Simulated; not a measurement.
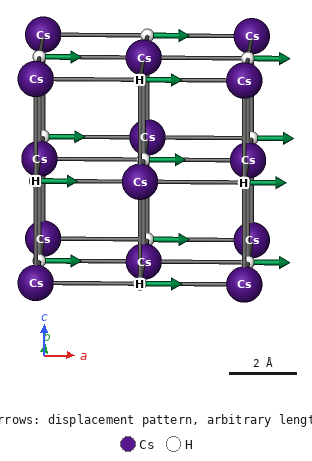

One vibrational mode of a crystal of CsH (a generated structure) at a fixed volume at the zone centre. The green arrows give the relative displacements of the atoms. The picture is a ball-and-stick view of the conventional cell (4 times the calculation's cell), seen from a free direction. Lengths and directions refer to the drawn axes.

The calculation used an electronic-structure code, DFT PBEsol, scalar-relativistic, plane waves, PAW. (plane-wave cutoff 420 eV; k-point mesh 8 × 8 × 8; occupations fixed; no spin polarisation)

Frequencies are those without the non-analytic (LO–TO) term.

### Describe the mode and give its frequency.

This is the T₁u mode (triply degenerate; one member of the set is drawn) at 379 cm⁻¹, the only optical level, infrared-active by symmetry. The Cs atoms hardly move; the H sublattice moves as a whole against them, along a; it stretches short Cs–H bonds (3.16 Å); the kinetic energy is shared as H 99 %, Cs 1 %. Its infrared intensity is 88 (D/Å)²/amu for the set. The value is the transverse one; the longitudinal partner lies at 672 cm⁻¹.

Run time: the PBEsol phonon run behind this took 52 s of wall time on one thread (processor not recorded). The command was `dft run input.yaml --threads 1 --pin off --max-ram 1228MiB --backend cpu --events-out ev --progress --plain --runs-dir out`. The program was a development build.
